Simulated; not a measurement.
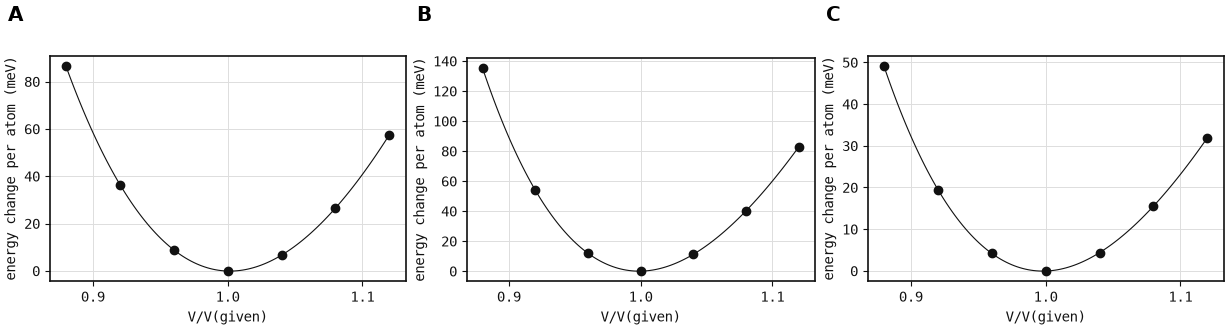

Each panel shows the energy change per atom against V/V(given) for one of these solids: In, P6_3/mmc (No. 194), 28.6 Å³/atom; Pd, P6/mmm (No. 191), 16.0 Å³/atom; Zr, Pm-3m (No. 221), 25.2 Å³/atom.

Method: plane-wave DFT, scalar-relativistic PAW made under PBE with cores redone for the functional, no dispersion; the given relaxed cell is scaled uniformly, energy at zero smearing counts from the unscaled cell, pressure at the given Fermi-Dirac smearing is positive in compression. Level: revPBE, no spin polarisation.

Match the panels to the solids.

Answer. A is Zr (energy change per atom from 0.00 meV to 86.57 meV, V0 25.29 Å³/atom, B0 61.7 GPa); B is Pd (energy change per atom from 0 meV to 135 meV, V0 16.01 Å³/atom, B0 145 GPa); C is In (energy change per atom from 0.00 meV to 49.12 meV, V0 28.59 Å³/atom, B0 30.4 GPa).

Cost: 21 timed runs behind this (revPBE equation of state) needed 0.54 to 2.5 s of wall time each (median 1.8 s), on 2 threads of Arm Neoverse V2 (where recorded). Some hosts were shared, and the program was a development build.
